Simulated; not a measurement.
# Geometry relaxation of Al₃GaN₄ (part 1 of 2)

- system: Al₃GaN₄ (8 atoms in the cell)
- method: DFT, r2SCAN, plane waves, PAW, no spin polarisation

The structure was built on a prototype by a generator; it need not be a known phase. The geometry comes from this level: PBE.

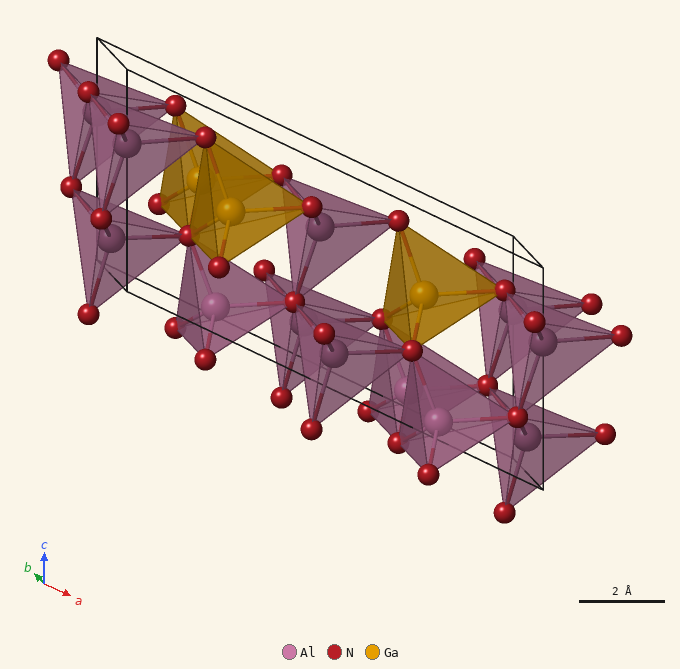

Fig. 1: The structure as given in the input (polyhedral view of the cell 2 times as large as that of the calculation, set on its symmetry axes, seen slightly off an axis; polyhedra are completed across the faces of the cell). An atom can appear more than once, as a periodic image.

### Summary

```csv
quantity,value
outcome,converged
space group (tolerance 0.01 Å),Cm (8)
electrons treated,42
free energy,−6961.8056 eV
Fermi energy,9.658 eV
pressure,0.00 GPa
final volume,85.19 Å³
largest force (length of the vector) at the end,0.001 eV/Å
final cell,"a = 5.928 Å, b = 5.928 Å, c = 5.410 Å, α = 117.15°, β = 117.15°, γ = 30.57°"
hardware,"4 threads of AMD EPYC (Zen 3), 32 GiB of memory available, shared host"
wall time,74 s (CPU time 4.7 min)
peak memory,0.91 GiB
```

### The input
```yaml
crystal:
  lattice:
    - [5.7682982783, -1.5757193725, -0.0280118263]
    - [5.7682982783, 1.5757193725, -0.0280118263]
    - [-2.5555961221, 0.0, 4.819216414]
  atoms:
    - { symbol: Al, position: [7.38672e-05, 7.38672e-05, 0.3340069491] }
    - { symbol: Al, position: [0.2513488893, 0.2513488893, 0.9177729813] }
    - { symbol: "N", position: [0.811708305, 0.811708305, 0.1381511473] }
    - { symbol: "N", position: [0.0620533143, 0.0620533143, 0.7278579619] }
    - { symbol: Al, position: [0.5027553659, 0.5027553659, 0.8352509058] }
    - { symbol: Ga, position: [0.7504750512, 0.7504750512, 0.417817122] }
    - { symbol: "N", position: [0.3151167737, 0.3151167737, 0.6552431739] }
    - { symbol: "N", position: [0.5564684333, 0.5564684333, 0.2238997586] }
kpoints:
  mp_grid: { grid: [8, 8, 6] }
hamiltonian:
  xc: r2scan
scf:
  occupations: { method: fermi_dirac, width: 0.02 }
relax:
  f_tol: 0.005
  cell: {}
```

Launch command:
```bash
dft run input.yaml --threads 4 --pin off --max-ram 6451MiB --backend cpu --events-out ev --progress --plain --runs-dir out
```

### Output
```
Engine: dft, x86_64-unknown-linux-gnu
Pseudopotentials: kind: paw
Pseudopotential: Al, paw, valence charge 3, recommended cutoff 500 eV (meta_gga), Al.paw
Pseudopotential: N, paw, valence charge 5, recommended cutoff 500 eV (meta_gga), N.paw
Pseudopotential: Ga, paw, valence charge 13, recommended cutoff 500 eV (meta_gga), Ga.paw
Functional definition: r2SCAN
  parameter k0 = 0.174
  parameter k1 = 0.065
  parameter a1 = 4.9479
  exchange = r2scan_x(k0 = k0, k1 = k1, a1 = a1)
  correlation = r2scan_c
Crystal: 8 atoms, lattice volume = 87.380 Å³
Basis set: ecut = 500 eV, 2223 PW (Γ), exchange–correlation on 180×180×160 points (64 copies of the dense FFT grid, shifted against one another)
Bands: 29, of which v1, the nominal top of the filled ones, is band 21 counted from 1 (20 counted from 0)
Symmetry: 2 space group operations
Space group: Cm (ITA 8), of the structure as read, at distance tolerance 4.4e-5 Å
k-points: 114 of 384 (time reversal used)
Non-local potential: Al, projectors of the file, l = 0: 2, l = 1: 2, l = 2: 1
Non-local potential: N, projectors of the file, l = 0: 2, l = 1: 2, l = 2: 1
Non-local potential: Ga, projectors of the file, l = 0: 2, l = 1: 2, l = 2: 3, l = 3: 1
PAW form: soft (Blöchl's): semilocal exchange-correlation on the pseudo side does not see the compensation charge
PAW frozen core: Al, regenerated for the run's functional (the file was generated under x = pbe(κ = 0.804, μ = 0.2195149727645171), c = pbe(β = 0.06672455060314922))
PAW frozen core: N, regenerated for the run's functional (the file was generated under x = pbe(κ = 0.804, μ = 0.2195149727645171), c = pbe(β = 0.06672455060314922))
PAW frozen core: Ga, regenerated for the run's functional (the file was generated under x = pbe(κ = 0.804, μ = 0.2195149727645171), c = pbe(β = 0.06672455060314922))
PAW one-centre angular grid: Al, 302 points (default); XC on 160 Gauss nodes
PAW one-centre angular grid: N, 302 points (default); XC on 160 Gauss nodes
PAW one-centre angular grid: Ga, 590 points (default); XC on 160 Gauss nodes
Initial density: superposition of atomic densities (neutral atoms: chi_scale 0, normalization atom), corrected by the library's trained network
Initial wavefunctions: pseudopotential atomic-orbital guess
Functional: x = r2scan, c = r2scan; τ floored in thin density (d = 2e-4 eV/Å³)
SCF iter   1: F=—  HF=-6961.539570 eV  |F-HF|=—  |Δ(HF+E_count)|=         —  Δρ=8.30e-3  dr2=4.44e-2  dr2_τ=5.24e-1  ethr=1.77e-3  ⟨swp⟩=6.9  Hψ=16984  notcnv=0  defer=17
preconditioner: auto → Resta (q_TF=auto, 2.415 Å⁻¹)  ε∞=3.7  [insulator: Δε(μ)=3.812 eV  Ē_g=15.655 eV  σ=0.020 eV  W_gap=1.00  n_scr=20 (ndim 8)  ℏωp=25.7 eV  f_vac=0.000  D(μ)=0.00/eV (n_scr^D=0)  ε∞_Penn≈3.7]
SCF iter   2: F=—  HF=-6961.773192 eV  |F-HF|=—  |Δ(HF+E_count)|=   2.34e-1  Δρ=5.11e-3  dr2=1.81e-2  dr2_τ=3.44e-4  ethr=1.06e-4  ⟨swp⟩=3.0  Hψ=7706  notcnv=0  defer=365
SCF iter   3: F=—  HF=-6961.770847 eV  |F-HF|=—  |Δ(HF+E_count)|=   2.35e-3  Δρ=2.56e-3  dr2=2.79e-3  dr2_τ=2.88e-4  ethr=4.30e-5  ⟨swp⟩=2.0  Hψ=5426  notcnv=0  defer=251
automatic band count: iteration 3 solves 28 bands in place of 29: the levels show a gap, and the empty bands left out lie too high to hold charge; the band table lists the bands solved (type scf.n_extra_bands for more)
SCF iter   4: F=—  HF=-6961.770124 eV  |F-HF|=—  |Δ(HF+E_count)|=   7.23e-4  Δρ=3.37e-4  dr2=8.20e-5  dr2_τ=3.74e-5  ethr=6.65e-6  ⟨swp⟩=2.0  Hψ=5743  notcnv=0  defer=251
SCF iter   5: F=—  HF=-6961.770147 eV  |F-HF|=—  |Δ(HF+E_count)|=   2.26e-5  Δρ=1.31e-4  dr2=1.21e-5  dr2_τ=1.15e-6  ethr=1.95e-7  ⟨swp⟩=2.9  Hψ=5518  notcnv=0  defer=251
SCF iter   6: F=—  HF=-6961.770150 eV  |F-HF|=—  |Δ(HF+E_count)|=   3.46e-6  Δρ=6.03e-5  dr2=3.25e-6  dr2_τ=5.94e-7  ethr=2.87e-8  ⟨swp⟩=2.0  Hψ=5153  notcnv=0  defer=251
SCF iter   7: F=-6961.770150 eV  HF=-6961.770150 eV  |F-HF|=1.21e-8  |Δ(HF+E_count)|=   6.61e-7  Δρ=1.12e-5  dr2=9.11e-8  dr2_τ=7.48e-9  ethr=2.38e-10  ⟨swp⟩=3.0  Hψ=13183  notcnv=0
SCF 1 converged in 7 iterations: F = -6961.770150 eV  dr2 = 9.11e-8
  greatest PAW one-centre occupation: 0.995 electrons in one spin orbital (limit 2), on the Ga atom at site 5 (counted from 0), in its partial waves of l = 2
relax step   1: F+E_penalty+E_count = -6961.77014953 eV  Δ(F+E_penalty+E_count) = +0.000e0 eV  max|allowed force component| = 8.872e-2 eV/Å  Δτ_max = 0.0000 Å  P = -5.013 GPa  Ω = 87.380 Å³  (7 SCF iters, dr2 threshold 1.00e-7 eV, accepted)
Crystal: 8 atoms, lattice volume = 86.141 Å³
Basis set: ecut = 500 eV, 2203 PW (Γ), exchange–correlation on 180×180×160 points (64 copies of the dense FFT grid, shifted against one another)
Initial density: handed on by an earlier stage of this run
Initial wavefunctions: those handed on with the density
iter 1 solved again at ethr=1.79e-5 eV; its pass at ethr=3.10e-3 eV (dr2=7.53e-3 eV) is discarded
SCF iter   1: F=—  HF=-6961.797658 eV  |F-HF|=—  |Δ(HF+E_count)|=         —  Δρ=2.80e-3  dr2=7.67e-3  dr2_τ=5.16e-3  ethr=1.79e-5  ⟨swp⟩=1.0  Hψ=13991  notcnv=0
automatic band count: iteration 1 solves 25 bands in place of 29: the levels show a gap, and the empty bands left out lie too high to hold charge; the band table lists the bands solved (type scf.n_extra_bands for more)
preconditioner: auto → Resta (q_TF=auto, 2.420 Å⁻¹)  ε∞=4.3  [insulator: Δε(μ)=4.024 eV  Ē_g=14.256 eV  σ=0.020 eV  W_gap=1.00  n_scr=20 (ndim 8)  ℏωp=25.9 eV  f_vac=0.000  D(μ)=0.00/eV (n_scr^D=0)  ε∞_Penn≈4.3]
SCF iter   2: F=—  HF=-6961.799242 eV  |F-HF|=—  |Δ(HF+E_count)|=   1.58e-3  Δρ=8.48e-4  dr2=7.83e-4  dr2_τ=1.28e-4  ethr=1.79e-5  ⟨swp⟩=2.0  Hψ=5381  notcnv=0
SCF iter   3: F=—  HF=-6961.799224 eV  |F-HF|=—  |Δ(HF+E_count)|=   1.81e-5  Δρ=3.69e-4  dr2=8.99e-5  dr2_τ=4.59e-6  ethr=1.86e-6  ⟨swp⟩=2.0  Hψ=4218  notcnv=0
SCF iter   4: F=—  HF=-6961.799237 eV  |F-HF|=—  |Δ(HF+E_count)|=   1.27e-5  Δρ=1.45e-4  dr2=1.73e-5  dr2_τ=2.47e-6  ethr=2.14e-7  ⟨swp⟩=2.0  Hψ=4944  notcnv=0
SCF iter   5: F=—  HF=-6961.799230 eV  |F-HF|=—  |Δ(HF+E_count)|=   6.66e-6  Δρ=2.99e-5  dr2=8.24e-7  dr2_τ=2.66e-8  ethr=4.11e-8  ⟨swp⟩=2.0  Hψ=5191  notcnv=0
SCF iter   6: F=-6961.799230 eV  HF=-6961.799230 eV  |F-HF|=1.28e-7  |Δ(HF+E_count)|=   1.74e-7  Δρ=1.62e-5  dr2=1.66e-7  dr2_τ=2.42e-8  ethr=1.90e-9  ⟨swp⟩=4.0  Hψ=10019  notcnv=0
SCF 2 converged in 6 iterations: F = -6961.799230 eV  dr2 = 1.66e-7
relax step   2: F+E_penalty+E_count = -6961.79923004 eV  Δ(F+E_penalty+E_count) = -2.908e-2 eV  max|allowed force component| = 1.303e-2 eV/Å  Δτ_max = 0.0035 Å  P = -2.254 GPa  Ω = 86.141 Å³  energy of the carried Pulay correction = +4.103e-4 eV  (6 SCF iters, dr2 threshold 8.00e-7 eV, accepted)
Crystal: 8 atoms, lattice volume = 85.154 Å³
Basis set: ecut = 500 eV, 2171 PW (Γ), exchange–correlation on 180×180×160 points (64 copies of the dense FFT grid, shifted against one another)
iter 1 solved again at ethr=1.16e-5 eV; its pass at ethr=3.10e-3 eV (dr2=4.86e-3 eV) is discarded
SCF iter   1: F=—  HF=-6961.805326 eV  |F-HF|=—  |Δ(HF+E_count)|=         —  Δρ=2.26e-3  dr2=4.95e-3  dr2_τ=2.99e-3  ethr=1.16e-5  ⟨swp⟩=1.0  Hψ=14004  notcnv=0
automatic band count: iteration 1 solves 25 bands in place of 29: the levels show a gap, and the empty bands left out lie too high to hold charge; the band table lists the bands solved (type scf.n_extra_bands for more)
preconditioner: auto → Resta (q_TF=auto, 2.425 Å⁻¹)  ε∞=4.3  [insulator: Δε(μ)=4.119 eV  Ē_g=14.328 eV  σ=0.020 eV  W_gap=1.00  n_scr=20 (ndim 8)  ℏωp=26.1 eV  f_vac=0.000  D(μ)=0.00/eV (n_scr^D=0)  ε∞_Penn≈4.3]
SCF iter   2: F=—  HF=-6961.806312 eV  |F-HF|=—  |Δ(HF+E_count)|=   9.86e-4  Δρ=6.93e-4  dr2=5.19e-4  dr2_τ=8.14e-5  ethr=1.16e-5  ⟨swp⟩=2.0  Hψ=5378  notcnv=0
SCF iter   3: F=—  HF=-6961.806298 eV  |F-HF|=—  |Δ(HF+E_count)|=   1.40e-5  Δρ=2.96e-4  dr2=5.66e-5  dr2_τ=3.01e-6  ethr=1.24e-6  ⟨swp⟩=2.0  Hψ=4218  notcnv=0
SCF iter   4: F=—  HF=-6961.806306 eV  |F-HF|=—  |Δ(HF+E_count)|=   7.49e-6  Δρ=1.12e-4  dr2=1.02e-5  dr2_τ=1.53e-6  ethr=1.35e-7  ⟨swp⟩=2.3  Hψ=5064  notcnv=0
SCF iter   5: F=-6961.806302 eV  HF=-6961.806302 eV  |F-HF|=5.53e-8  |Δ(HF+E_count)|=   3.48e-6  Δρ=2.37e-5  dr2=5.16e-7  dr2_τ=1.60e-8  ethr=1.90e-9  ⟨swp⟩=3.0  Hψ=12872  notcnv=0
SCF 3 converged in 5 iterations: F = -6961.806302 eV  dr2 = 5.16e-7
relax step   3: F+E_penalty+E_count = -6961.80630229 eV  Δ(F+E_penalty+E_count) = -7.072e-3 eV  max|allowed force component| = 5.593e-3 eV/Å  Δτ_max = 0.0007 Å  P = +0.088 GPa  Ω = 85.154 Å³  energy of the carried Pulay correction = +7.409e-4 eV  (5 SCF iters, dr2 threshold 8.00e-7 eV, accepted)
Crystal: 8 atoms, lattice volume = 85.191 Å³
iter 1 solved again at ethr=1.71e-8 eV; its pass at ethr=3.10e-3 eV (dr2=7.20e-6 eV) is discarded
SCF iter   1: F=—  HF=-6961.806300 eV  |F-HF|=—  |Δ(HF+E_count)|=         —  Δρ=9.64e-5  dr2=7.40e-6  dr2_τ=6.78e-6  ethr=1.71e-8  ⟨swp⟩=1.3  Hψ=13600  notcnv=0
automatic band count: iteration 1 solves 25 bands in place of 29: the levels show a gap, and the empty bands left out lie too high to hold charge; the band table lists the bands solved (type scf.n_extra_bands for more)
preconditioner: auto → Resta (q_TF=auto, 2.425 Å⁻¹)  ε∞=4.3  [insulator: Δε(μ)=4.105 eV  Ē_g=14.308 eV  σ=0.020 eV  W_gap=1.00  n_scr=20 (ndim 8)  ℏωp=26.1 eV  f_vac=0.000  D(μ)=0.00/eV (n_scr^D=0)  ε∞_Penn≈4.3]
SCF iter   2: F=—  HF=-6961.806302 eV  |F-HF|=—  |Δ(HF+E_count)|=   1.42e-6  Δρ=3.17e-5  dr2=7.27e-7  dr2_τ=1.20e-7  ethr=1.71e-8  ⟨swp⟩=2.0  Hψ=4908  notcnv=0
SCF iter   3: F=—  HF=-6961.806302 eV  |F-HF|=—  |Δ(HF+E_count)|=   1.04e-7  Δρ=1.02e-5  dr2=5.86e-8  dr2_τ=4.77e-9  ethr=1.73e-9  ⟨swp⟩=2.0  Hψ=4217  notcnv=0
SCF iter   4: F=-6961.806302 eV  HF=-6961.806302 eV  |F-HF|=7.01e-9  |Δ(HF+E_count)|=  3.01e-10  Δρ=3.22e-6  dr2=1.01e-8  dr2_τ=1.82e-9  ethr=5.19e-11  ⟨swp⟩=4.0  Hψ=10449  notcnv=0
SCF 4 converged in 4 iterations: F = -6961.806302 eV  dr2 = 1.01e-8
relax step   4: F+E_penalty+E_count = -6961.80630177 eV  Δ(F+E_penalty+E_count) = +5.226e-7 eV  max|allowed force component| = 1.078e-3 eV/Å  Δτ_max = 0.0002 Å  P = -0.002 GPa  Ω = 85.191 Å³  energy of the carried Pulay correction = +7.285e-4 eV  (4 SCF iters, dr2 threshold 2.18e-8 eV, accepted)
Initial wavefunctions: pseudopotential atomic-orbital guess (no wavefunctions were taken with the density)
iter 1 solved again at ethr=3.88e-8 eV; its pass at ethr=3.10e-3 eV (dr2=1.63e-5 eV) is discarded
SCF iter   1: F=—  HF=-6961.805559 eV  |F-HF|=—  |Δ(HF+E_count)|=         —  Δρ=4.77e-5  dr2=3.12e-7  dr2_τ=5.20e-7  ethr=3.88e-8  ⟨swp⟩=3.0  Hψ=26414  notcnv=0
preconditioner: auto → Resta (q_TF=auto, 2.425 Å⁻¹)  ε∞=3.7  [insulator: Δε(μ)=4.105 eV  Ē_g=15.745 eV  σ=0.020 eV  W_gap=1.00  n_scr=20 (ndim 8)  ℏωp=26.1 eV  f_vac=0.000  D(μ)=0.00/eV (n_scr^D=0)  ε∞_Penn≈3.7]
SCF iter   2: F=—  HF=-6961.805570 eV  |F-HF|=—  |Δ(HF+E_count)|=   1.04e-5  Δρ=2.75e-5  dr2=1.53e-7  dr2_τ=4.87e-8  ethr=7.44e-10  ⟨swp⟩=2.9  Hψ=6160  notcnv=0
SCF iter   3: F=—  HF=-6961.805570 eV  |F-HF|=—  |Δ(HF+E_count)|=   1.33e-7  Δρ=4.70e-6  dr2=6.25e-9  dr2_τ=2.83e-9  ethr=3.64e-10  ⟨swp⟩=2.3  Hψ=5599  notcnv=0
SCF iter   4: F=—  HF=-6961.805570 eV  |F-HF|=—  |Δ(HF+E_count)|=   7.05e-9  Δρ=9.94e-7  dr2=4.52e-10  dr2_τ=6.98e-11  ethr=1.49e-11  ⟨swp⟩=2.0  Hψ=5698  notcnv=0
SCF iter   5: F=-6961.805570 eV  HF=-6961.805570 eV  |F-HF|=5.73e-11  |Δ(HF+E_count)|=  3.93e-10  Δρ=2.85e-7  dr2=3.10e-11  dr2_τ=5.34e-12  ethr=1.00e-12  ⟨swp⟩=4.0  Hψ=10943  notcnv=0
SCF 5 converged in 5 iterations: F = -6961.805570 eV  dr2 = 3.10e-11
relax step   5: F+E_penalty+E_count = -6961.80556964 eV  Δ(F+E_penalty+E_count) = +7.321e-4 eV  max|allowed force component| = 1.093e-3 eV/Å  Δτ_max = 0.0000 Å  P = -0.000 GPa  Ω = 85.191 Å³  stress off target by 1.10e-3 GPa  SCF on the basis re-selected at this cell (its energy is not comparable with the rows above)  (5 SCF iters)
```
